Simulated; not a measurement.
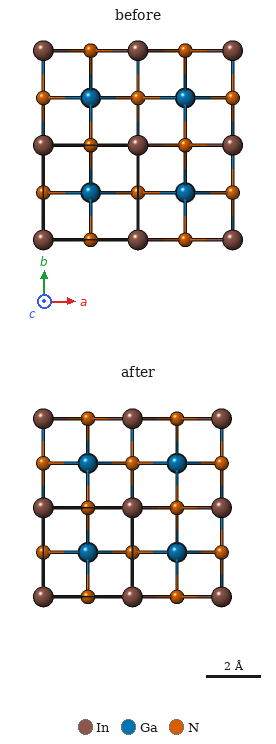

The structure of a crystal of InGa$_{2}$N$_{3}$ (a generated structure, set up in I-4m2) (coarse preliminary run) before (top) and after (bottom) a relaxation, at one scale.

The picture is a ball-and-stick view of the conventional cell (2 times the calculation's cell), repeated 2 × 2 × 1 with one cell outlined, seen along the c axis. Lengths and directions refer to the drawn axes.

Theory: DFT PBE, scalar-relativistic, plane waves, PAW. Settings: plane-wave cutoff 420 eV; k-point mesh 6 × 6 × 6; occupations gaussian; smearing width 0.1 eV; no spin polarisation; cell and atoms relaxed; force threshold 0.04 eV/Å; at most 70 steps.

What changed between the two?

Answer. The largest moves relative to the cell, 0.19 Å, are those of N atoms. By element the largest moves are N 0.19 Å, Ga 0.09 Å. In stays in place. Cell: a = b 3.532 → 3.325 Å (−5.9 %), c 14.985 → 14.239 Å (−5.0 %). Volume −15.8 %. Near-neighbour distances that change, for instance: Ga–N 2.163 → 1.986 Å, In–N 2.163 → 2.157 Å. Bond angles that change, for instance: N–In–N 109.5° → 100.8°, In–N–In 109.5° → 100.8°, N–In–N 109.5° → 114.0°. The space group stays I-4m2 (No. 119). Over 4 accepted moves (5 points after the start) the energy falls by 217 meV per atom. The largest force component goes from 1.8 to 0.022 eV/Å. Pressure: −15.64 GPa at the start and −0.35 GPa at the end. The SCF was repeated once at an unchanged geometry on a basis and grid sized afresh for the cell, which shifted the energy by 3.1 meV per atom at most.

Cost: the PBE cell relaxation behind this (6 atoms in its input) took 49 s (wall time) on one thread of Arm Neoverse V2, with a peak memory of 0.37 GiB. Command: `dft run input.yaml --threads 1 --pin off --max-ram 2560MiB --backend cpu --events-out ev --progress --plain --runs-dir out`. The host was shared, so the time is rough. The program was a development build.
